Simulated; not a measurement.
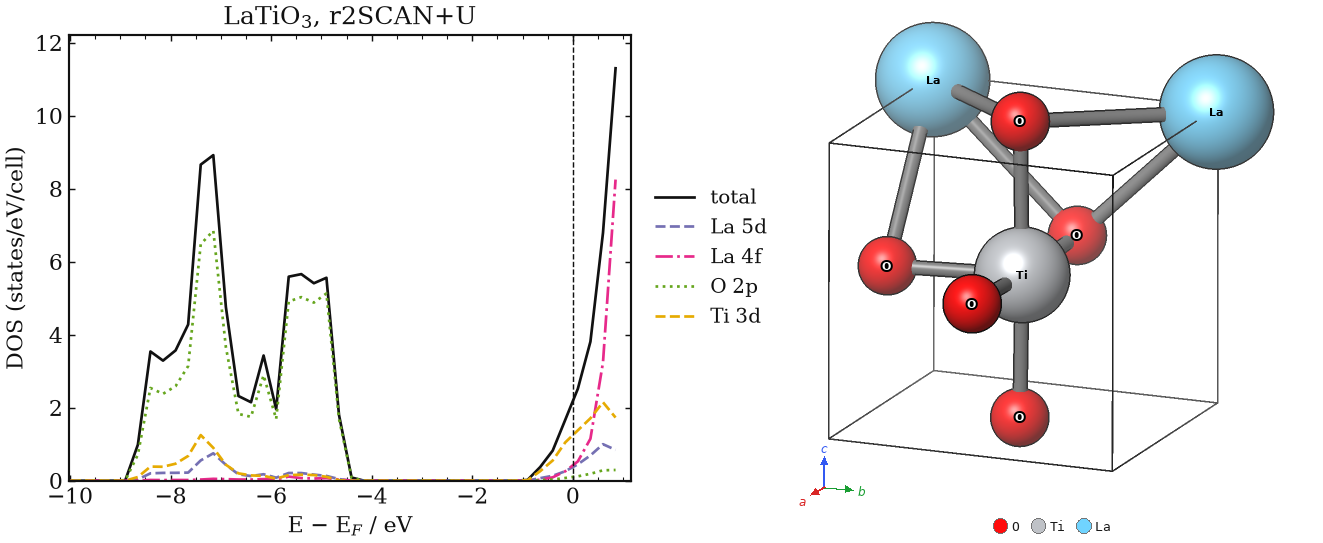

Write a caption that states what the plot shows.

Density of states of LaTiO3, space group P1, 5 atoms in the cell, a distorted cell, beside the structure. Computed with an electronic-structure code: DFT with r2SCAN, PAW plane waves, Ueff = 4 eV on Ti d, no spin polarisation, 5×5×5 k mesh. Energies are counted from the Fermi level. The partial curves are projected on Löwdin-orthogonalised atomic shells.

It is a metal. The density of states at the Fermi level isn't well fixed here: it changes fast, and within 0.3 eV it runs from 1.2 to 3.6 per eV and cell. By projected weight, the states within 0.3 eV of the Fermi level are Ti 3d (60 %), La 4f (20 %) and La 5d (15 %).

This magnetic state lies 116 meV an atom above the lowest one found. The atoms aren't at rest in this cell (largest force 2.0 eV/Å), so the relaxed material can differ. The cell is at 6 GPa in this functional.

Run time: the run behind this (5 atoms in its input) took 20 s of wall time on one thread (processor not recorded). The program was a development build.
